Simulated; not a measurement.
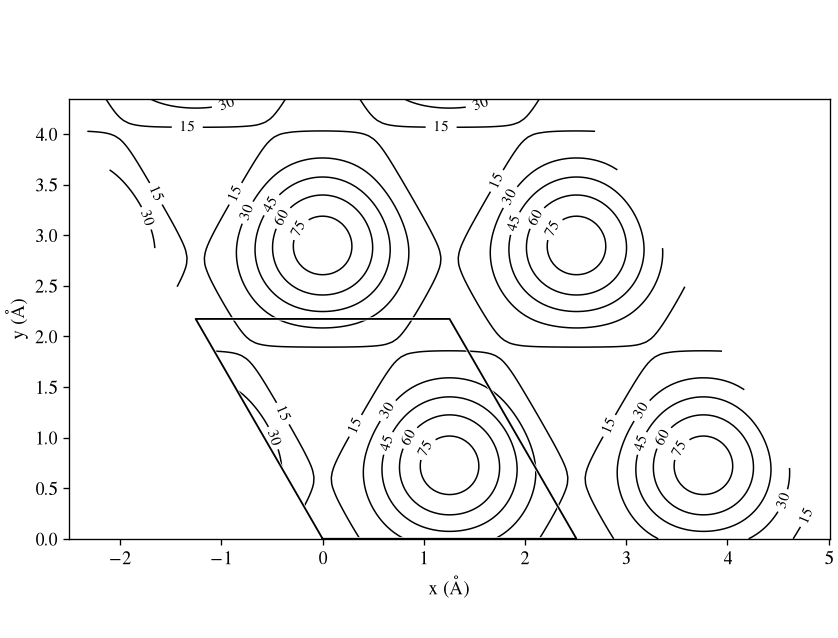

Energy landscape of a bilayer of two BN sheets of the honeycomb type, the upper one turned by 180 degrees about the normal (4 atoms in the cell). The upper layer of a bilayer is slid over the lower one; relaxed at each slide: nothing; the origin of the map has B3 above B1; the distance between the facing planes is held at 3.33 Å. Places are given modulo a cell vector. The map is drawn in real space over the plane of the slide. The scan uses a 6 × 6 grid; 10 points were computed and 26 follow by symmetry. Energies are in mJ/m², from the lowest grid point. At a held distance the lowest stacking need not be the one that binds best once the distance relaxes. Theory: DFT PBE+D3(BJ), scalar-relativistic, plane waves, PAW. Settings: cutoff 420 eV, k-mesh 12×12×1, gaussian smearing 0.05 eV, no spin polarisation.

In the figure: contour lines labelled in mJ/m², the outline of one cell of the 2 × 2 shown. Between grid points the surface is interpolated. 

Describe this landscape.

Answer. The lowest grid point is at (2/6, 4/6) of the cell vectors. A higher local minimum lies near (0/6, 0/6) of the cell vectors (9 mJ/m² above the lowest at that grid point). The highest grid point, (4/6, 2/6) of the cell vectors, lies 84 mJ/m² above the lowest. On the interpolated surface the easiest way out of the lowest well to the well at (0/6, 0/6) of the cell vectors passes a barrier of about 14 mJ/m². Facing atoms of the upper layer at the lowest point: B above N, N above B; at the highest: B above a hollow, N above N.

The values on the grid:

```csv
"second ↓, first →",0/6,1/6,2/6,3/6,4/6,5/6
5/6,16,13,10,10,13,16
4/6,31,10,0,10,31,41
3/6,38,10,10,38,66,66
2/6,31,13,31,66,84,66
1/6,16,16,41,66,66,41
0/6,9,16,31,38,31,16
```

Each point was launched as `dft run input.yaml --threads 1 --pin off --max-ram 3072MiB --backend cpu --events-out ev --progress --plain --runs-dir out`. The whole map (10 points run) took 68 s on 1 thread of Arm Neoverse V2 (shared host).

PAW datasets: the set soft_1.
